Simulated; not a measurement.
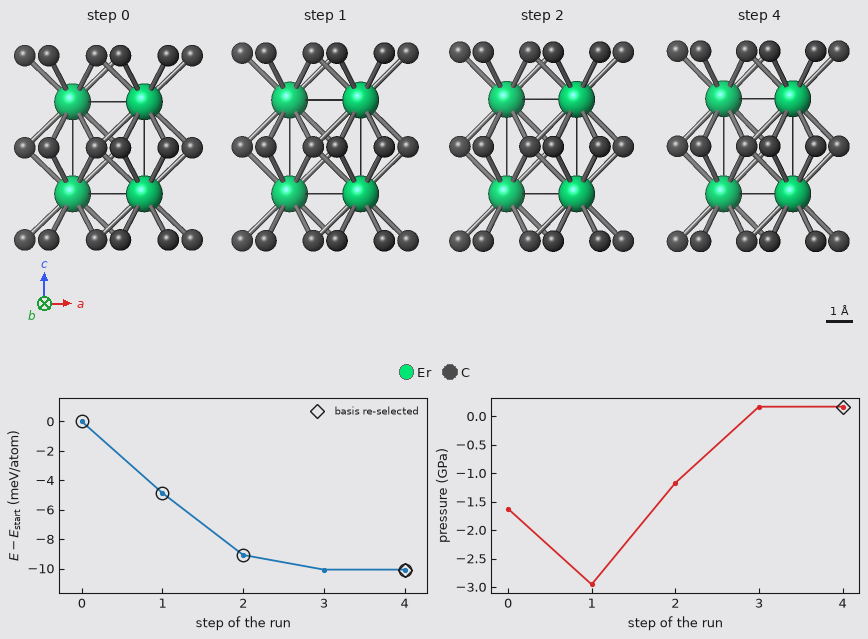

Frames of a relaxation of solid ErC2 (a generated structure, set up in P6/mmm) (coarse preliminary run), marked on the history of the run. A ball-and-stick model of the cell of the calculation, seen along the b axis.

The calculation used DFT PBE, scalar-relativistic, plane waves, PAW; 4f electrons in the core of a trivalent norm-conserving potential.

Input file:
```yaml
crystal:
  lattice:
    - [3.1985187976, 0.0, 0.0]
    - [-1.5992593988, 2.7699985332, 0.0]
    - [0.0, 0.0, 3.5572754513]
  atoms:
    - { symbol: Er, position: [0.0, 0.0, 0.0] }
    - { symbol: C, position: [0.3333333333, 0.6666666667, 0.5] }
    - { symbol: C, position: [0.6666666667, 0.3333333333, 0.5] }
basis:
  ecutwfc: 770
kpoints:
  mp_grid: { grid: [6, 6, 6] }
hamiltonian:
  xc: pbe
  pseudopotentials:
    kind: paw
    paw: { Er: "pseudopotentials/pbe/nc/lanthanide_3plus/Er.nc.paw" }
scf:
  occupations: { method: gaussian, width: 0.1 }
  lower_state_search: "off"
output:
  forces: true
  stress: true
  eigenvalues: true
relax:
  adjacent_minimum: "off"
  f_tol: 0.04
  max_steps: 70
  cell: { stress_tol: 0.4 }
```

Run as
```bash
dft run input.yaml --threads 1 --pin off --max-ram 2560MiB --backend cpu --events-out ev --progress --plain --runs-dir out
```

### What happens along the run?

The energy falls by 10.1 meV per atom in 3 accepted moves (4 points after the start). All forces vanish by symmetry, so only the cell relaxes. The pressure goes from −1.62 to 0.17 GPa. The SCF was repeated once at an unchanged geometry on a basis and grid sized afresh for the cell, which shifted the energy by less than 0.05 meV per atom at most. The atoms keep their places relative to the cell (all moves are under 0.005 Å). The drawn cell changes as follows: a = b 3.199 → 3.085 Å (−3.6 %), c 3.557 → 3.673 Å (+3.3 %); the volume changes by −4.0 %. Among the contacts that change: Er1–Er1 3.557 → 3.673 Å, Er1–Er1 (another image) 3.199 → 3.085 Å, Er1–C2 2.564 → 2.558 Å. Among the angles between lasting bonds that change: Er1–C3–Er1 87.8° → 91.8°, Er1–C3–Er1 77.2° → 74.2°. The space group stays P6/mmm (No. 191). Energy changes below include the shifts from bases selected anew. From step 0 to 1: energy −4.9 meV per atom. From step 1 to 2: volume −2.2 %, energy −4.2 meV per atom. From step 2 to 4: volume −1.7 %, energy −1.0 meV per atom.

Time and hardware: the PBE cell relaxation behind this (3 atoms in its input) took 8.3 s (wall time) on one thread of Arm Neoverse V2, with a peak memory of 0.3 GiB. The host was shared, and the program was a development build.
